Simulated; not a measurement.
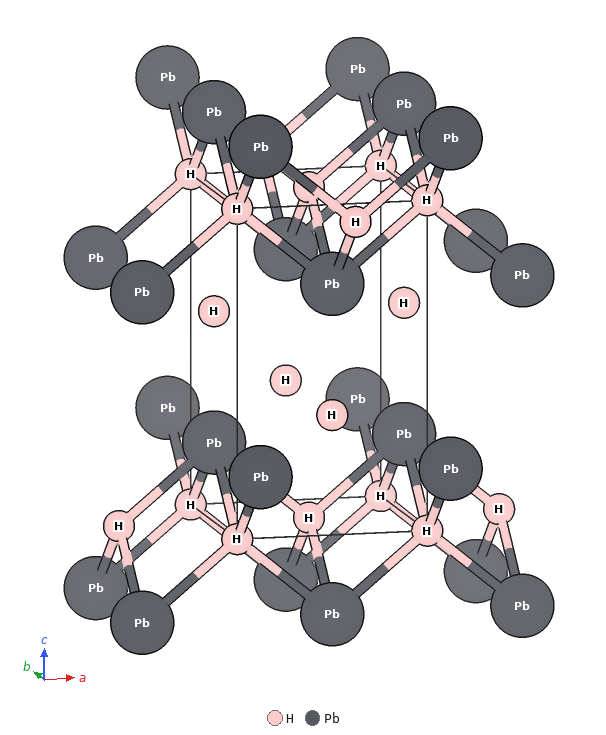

The figure gives a ball-and-stick picture of the atoms, viewed slightly off an axis. The conventional unit cell is outlined; an atom on or near a face, edge or corner is repeated at each equivalent position. Atoms outside the box are added where they are bonded to one inside. Cell: a = 3.64 Å, b = 3.64 Å, c = 6.24 Å, α = 90.00°, β = 90.00°, γ = 90.00°.

The model was built from a structure type filled with these elements by a generator (whether the compound takes this form wasn't checked). Earlier steps of the study may have refined or changed the cell and positions. The program was used for an electronic-structure calculation on it.

Q: What can be read from this drawing?

A: The compound is H2Pb. The symmetry is that of P4/nmm (No. 129), on a primitive tetragonal lattice. One cell contains 4 H, 2 Pb, 6 atoms in all. Numbers of bonded neighbours, as drawn: H 0 to 4 (mean 2.0) and Pb 4.

Run with DFT PBE, scalar-relativistic, plane waves, PAW and these settings: a cutoff energy of 420 eV, Brillouin-zone sampling on a 10×10×6 mesh, Gaussian smearing of 0.1 eV, no spin polarisation.

Q: What does the calculation say: metal or gapped?

A: No gap: in this calculation bands cross the Fermi level.

Q: What net charge does each kind of atom have (Bader)?

A: H -0.44 e; Pb +0.89 e.

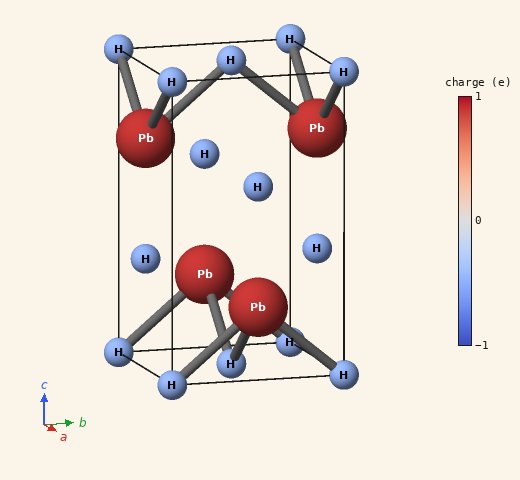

The atoms coloured by those charges. The run's cell of 6 atoms is drawn.

Q: Are forces and stress small enough to call this relaxed?

A: Yes. All forces vanish to within 0.01 eV/Å. The pressure is 0.0 GPa, close to zero.

Run time: the PBE single point behind this (6 atoms in its input) needed 61 s of wall time on one thread of Arm Neoverse V1, with a peak memory of 0.47 GiB. Command: `dft run input.yaml --threads 1 --pin off --max-ram 2048MiB --backend cpu --events-out ev --progress --plain --runs-dir out`. The host was shared with other jobs. The program was a development build.
